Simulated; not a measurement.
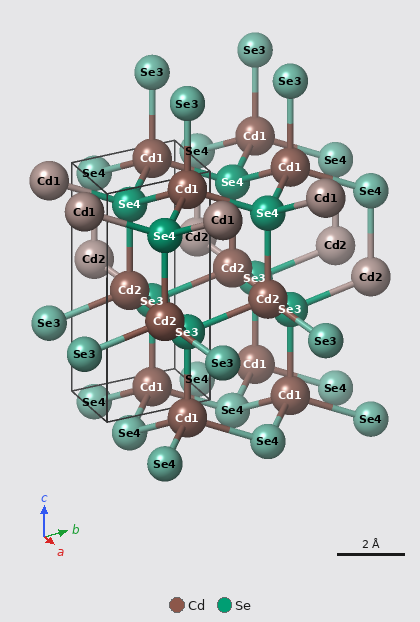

**Figure 1.** The input geometry of run 1 (ball-and-stick view of the cell of the calculation, repeated 2 × 2 × 1, seen slightly off an axis; neighbours outside the cell are drawn fainter; atoms are numbered from 1 in the order of the input). Near neighbours in the crystal (not all of them lie inside the picture): Cd has 4 Se at 2.64 to 2.65 Å; Se has 4 Cd at 2.64 to 2.65 Å.

## CdSe: a changed input and its effect

System: CdSe (P6₃mc, 4 atoms in the cell).
Method of run 1: DFT, PBE, plane waves, PAW, no spin polarisation.

The structure was built on a prototype by a generator. The geometry comes from this level: r2SCAN (a point of a series of strains). Text and figures count atoms from 1; the logs count them from 0 in places.

### Input file, run 1
```yaml
crystal:
  lattice:
    - [4.3190200477, 0.0, 0.0]
    - [-2.1595100239, 3.7403810808, 0.0]
    - [0.0, 0.0, 7.0412627492]
  atoms:
    - { symbol: Cd, position: [0.3333333333, 0.6666666667, -0.0004760039] }
    - { symbol: Cd, position: [0.6666666667, 0.3333333333, 0.4995239961] }
    - { symbol: Se, position: [0.3333333333, 0.6666666667, 0.3754760039] }
    - { symbol: Se, position: [0.6666666667, 0.3333333333, 0.8754760039] }
kpoints:
  mp_grid: { grid: [12, 12, 4] }
  band_path:
    path:
      - [0.0, 0.0, 0.0]
      - [0.5, 0.0, 0.0]
      - [0.3333333333, 0.3333333333, 0.0]
      - [0.0, 0.0, 0.5]
      - [0.5, 0.0, 0.5]
      - [0.3333333333, 0.3333333333, 0.5]
    npoints: 1
hamiltonian:
  xc: pbe
scf:
  occupations: { method: fermi_dirac, width: 0.02 }
  n_extra_bands: 5
output:
  forces: true
  stress: true
  eigenvalues: true
```

Launched with:
```bash
dft run input.yaml --threads 2 --pin off --max-ram 2211MiB --backend cpu --events-out ev --progress --plain --runs-dir out
```

Hardware: 2 threads of Arm Neoverse N1, 98 GiB of memory available, shared host.

### Output, shortened to warnings, some set-up lines, iterations and results (run 1)
```
Basis set: ecut = 420 eV, 2249 PW (Γ), exchange–correlation on 60×60×96 points (8 copies of the dense FFT grid, shifted against one another)
Symmetry: 12 space group operations
k-points: 57 of 576 (time reversal used)
Initial density: superposition of atomic densities (neutral atoms: chi_scale 0, normalization atom), corrected by the library's trained network
[...]
SCF iter   1: F=—  HF=-27449.552492 eV  |F-HF|=—  |Δ(HF+E_count)|=         —  Δρ=9.41e-4  dr2=2.07e-3  ethr=1.77e-3  ⟨swp⟩=6.2  Hψ=8369  notcnv=0
SCF iter   2: F=—  HF=-27449.553659 eV  |F-HF|=—  |Δ(HF+E_count)|=   1.17e-3  Δρ=5.32e-4  dr2=6.04e-4  ethr=2.88e-6  ⟨swp⟩=2.0  Hψ=4024  notcnv=0  defer=45
SCF iter   3: F=—  HF=-27449.553696 eV  |F-HF|=—  |Δ(HF+E_count)|=   3.75e-5  Δρ=2.24e-4  dr2=4.86e-5  ethr=8.39e-7  ⟨swp⟩=2.0  Hψ=3474  notcnv=0  defer=45
SCF iter   4: F=—  HF=-27449.553660 eV  |F-HF|=—  |Δ(HF+E_count)|=   3.63e-5  Δρ=1.05e-4  dr2=1.40e-5  ethr=6.75e-8  ⟨swp⟩=2.3  Hψ=3916  notcnv=0  defer=45
SCF iter   5: F=—  HF=-27449.553679 eV  |F-HF|=—  |Δ(HF+E_count)|=   1.96e-5  Δρ=3.78e-5  dr2=2.42e-6  ethr=1.94e-8  ⟨swp⟩=2.0  Hψ=3271  notcnv=0  defer=45
SCF iter   6: F=—  HF=-27449.553681 eV  |F-HF|=—  |Δ(HF+E_count)|=   1.71e-6  Δρ=1.19e-5  dr2=1.49e-7  ethr=3.36e-9  ⟨swp⟩=2.0  Hψ=3307  notcnv=0  defer=45
SCF iter   7: F=-27449.553681 eV  HF=-27449.553681 eV  |F-HF|=3.19e-9  |Δ(HF+E_count)|=   3.25e-7  Δρ=6.62e-6  dr2=4.25e-8  ethr=1.39e-10  ⟨swp⟩=7.2  Hψ=9698  notcnv=0
SCF 1 converged in 7 iterations: F = -27449.553681 eV  dr2 = 4.25e-8
NSCF: frozen V_eff on 6 k-points
SCF converged after 7 iterations
Free energy (F): -27449.553681 eV
Harris-Foulkes:  -27449.553681 eV  (|F-HF|=3.19e-9)
Internal energy: -27449.553681 eV  (E = F + TS)
E sigma→0 (E₀):  -27449.553681 eV
Fermi energy:    7.653936 eV
--- Per-component energies (eV) ---
  E_band       = -1789.301561
  E_kinetic    = 1247.605550
  E_local      = -12826.326179  (includes V_loc(G=0)·N_el)
  E_nonlocal   = -1124.615901
  E_hartree    = 6098.162290
  E_xc         = -562.147827
  E_vxc        = -639.937659  (∫ρ·V_xc dr)
  E_paw        = -11989.317396  (= ΣΔE_a)
  E_vpaw       = -642.373466  (= ΣTr[D̂ρ^β])
  E_aug_tail   = -0.001150  (compensation charges beyond the density's cutoff)
  E_ewald      = -8292.913068
  E_smearing   = -0.000000  (= −TS)
  E_closure    = 0.000000  (closes the sum)
  Σ components = -27449.553681   (vs F -27449.553681, Δ=0.00e0)
--- Forces (eV/Å), atoms counted from 1 ---
  atom   1  Cd     0.00000000     0.00000000     0.00185886
  atom   2  Cd    -0.00000000    -0.00000000     0.00185886
  atom   3  Se     0.00000000     0.00000000    -0.00184120
  atom   4  Se    -0.00000000    -0.00000000    -0.00184120
  max |Σ_I F_I| component: 3.53e-5 eV/Å
--- Stress (GPa, compression-positive) ---
        2.221675       0.000000       0.000000
       -0.000000       2.221675       0.000000
        0.000000       0.000000       2.295914
  P = ⅓ Tr σ = 2.2464 GPa (22.464 kbar)
```

For run 2 the input was changed thus:
```diff
-  xc: pbe
+  xc: r2scan
-  occupations: { method: fermi_dirac, width: 0.02 }
+  occupations: { method: fixed }
```

How does run 2 compare with run 1?

The total energies belong to different methods, so their difference says nothing on which is more stable or more accurate. The gap on the mesh goes from 0.64 to 1.14 eV. The pressure goes from 2.25 to 0.79 GPa. The functional changes from PBE to r2SCAN. The number of SCF iterations is the same. The default cutoff goes from 420 to 500 eV with the change. The plane waves at Γ go from 2249 to 2875. On the same kind of shared host run 2 took about 2.2 times as long.

### Output, shortened to warnings, some set-up lines, iterations and results (run 2)
```
Basis set: ecut = 500 eV, 2875 PW (Γ), exchange–correlation on 128×128×216 points (64 copies of the dense FFT grid, shifted against one another)
Symmetry: 12 space group operations
k-points: 57 of 576 (time reversal used)
Initial density: superposition of atomic densities (neutral atoms: chi_scale 0, normalization atom), corrected by the library's trained network
[...]
SCF iter   1: F=—  HF=-27495.651672 eV  |F-HF|=—  |Δ(HF+E_count)|=         —  Δρ=5.23e-3  dr2=1.93e-2  dr2_τ=3.04e-2  ethr=1.77e-3  ⟨swp⟩=5.0  Hψ=7139  notcnv=0  defer=169
SCF iter   2: F=—  HF=-27495.667325 eV  |F-HF|=—  |Δ(HF+E_count)|=   1.57e-2  Δρ=2.94e-3  dr2=5.29e-3  dr2_τ=9.70e-4  ethr=2.69e-5  ⟨swp⟩=2.9  Hψ=4576  notcnv=0  defer=170
SCF iter   3: F=—  HF=-27495.669330 eV  |F-HF|=—  |Δ(HF+E_count)|=   2.01e-3  Δρ=9.17e-4  dr2=7.85e-4  dr2_τ=5.82e-5  ethr=7.34e-6  ⟨swp⟩=2.1  Hψ=2883  notcnv=0  defer=170
SCF iter   4: F=—  HF=-27495.669637 eV  |F-HF|=—  |Δ(HF+E_count)|=   3.07e-4  Δρ=1.95e-4  dr2=4.38e-5  dr2_τ=2.79e-6  ethr=1.09e-6  ⟨swp⟩=2.4  Hψ=4006  notcnv=0  defer=170
SCF iter   5: F=—  HF=-27495.669668 eV  |F-HF|=—  |Δ(HF+E_count)|=   3.09e-5  Δρ=6.75e-5  dr2=7.64e-6  dr2_τ=1.63e-7  ethr=6.08e-8  ⟨swp⟩=2.7  Hψ=4171  notcnv=0  defer=63
SCF iter   6: F=—  HF=-27495.669671 eV  |F-HF|=—  |Δ(HF+E_count)|=   3.28e-6  Δρ=2.01e-5  dr2=4.25e-7  dr2_τ=1.28e-8  ethr=1.06e-8  ⟨swp⟩=2.0  Hψ=3304  notcnv=0  defer=86
SCF iter   7: F=-27495.669671 eV  HF=-27495.669671 eV  |F-HF|=1.47e-8  |Δ(HF+E_count)|=   2.29e-7  Δρ=4.97e-6  dr2=2.78e-8  dr2_τ=1.06e-9  ethr=1.39e-10  ⟨swp⟩=9.2  Hψ=10522  …
SCF 1 converged in 7 iterations: F = -27495.669671 eV  dr2 = 2.78e-8
NSCF: frozen V_eff on 6 k-points
SCF converged after 7 iterations
Free energy (F): -27495.669671 eV
Harris-Foulkes:  -27495.669671 eV  (|F-HF|=1.47e-8)
Internal energy: -27495.669671 eV  (E = F + TS)
E sigma→0 (E₀):  -27495.669671 eV
Fermi energy:    7.023273 eV
--- Per-component energies (eV) ---
  E_band       = -1865.068782
  E_kinetic    = 1249.001047
  E_local      = -12834.033381  (includes V_loc(G=0)·N_el)
  E_nonlocal   = -1121.449561
  E_hartree    = 6104.551967
  E_xc         = -533.502702
  E_vxc        = -703.618463  (∫ρ·V_xc dr)
  E_paw        = -12062.664484  (= ΣΔE_a)
  E_vpaw       = -709.128445  (= ΣTr[D̂ρ^β])
  E_aug_tail   = -0.000409  (compensation charges beyond the density's cutoff)
  E_vtau       = 45.043621  (kinetic-family band-sum trace: ∫τ·v_τ [+ j·A + Jᵃ·Aᵃ] dr)
  E_ewald      = -8292.913068
  E_core_change = -4.659082  (= ΣΔE_core)
  E_smearing   = -0.000000  (= −TS)
  E_closure    = 0.000000  (closes the sum)
  Σ components = -27495.669671   (vs F -27495.669671, Δ=0.00e0)
--- Forces (eV/Å), atoms counted from 1 ---
  atom   1  Cd     0.00000000     0.00000000     0.00016603
  atom   2  Cd    -0.00000000    -0.00000000     0.00016603
  atom   3  Se     0.00000000     0.00000000    -0.00017752
  atom   4  Se    -0.00000000     0.00000000    -0.00017752
  max |Σ_I F_I| component: 2.30e-5 eV/Å
--- Stress (GPa, compression-positive) ---
        0.783984      -0.000000       0.000000
       -0.000000       0.783984      -0.000000
        0.000000      -0.000000       0.813092
  P = ⅓ Tr σ = 0.7937 GPa (7.937 kbar)
```

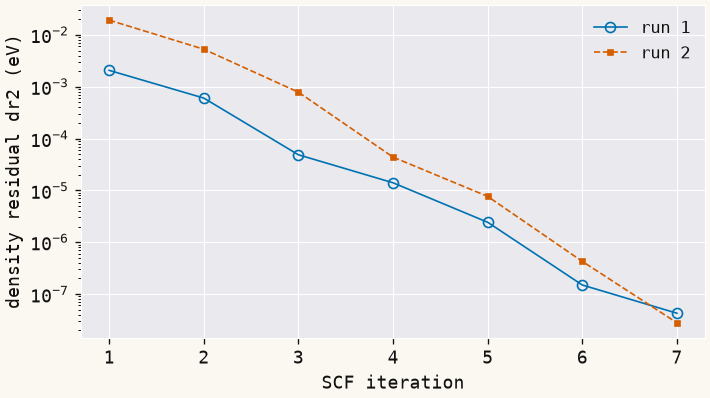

**Figure 2.** Convergence of the two runs: density residual dr2 against the SCF iteration. Run 1 takes 7 iterations in all, and run 2 takes 7.

### The two runs side by side

| quantity | run 1 | run 2 |
| --- | --- | --- |
| outcome | converged | converged |
| free energy per atom (eV) | −6862.3884 | −6873.9174 |
| gap on the mesh (eV) | 0.64 | 1.14 |
| pressure (GPa) | 2.25 | 0.79 |
| largest force (eV/Å) | 0.002 | 0.000 |
| SCF iterations | 7 | 7 |
| irreducible k-points | 57 | 57 |
| plane waves at Γ | 2249 | 2875 |
| wall time (shared host) | 27 s | 60 s |
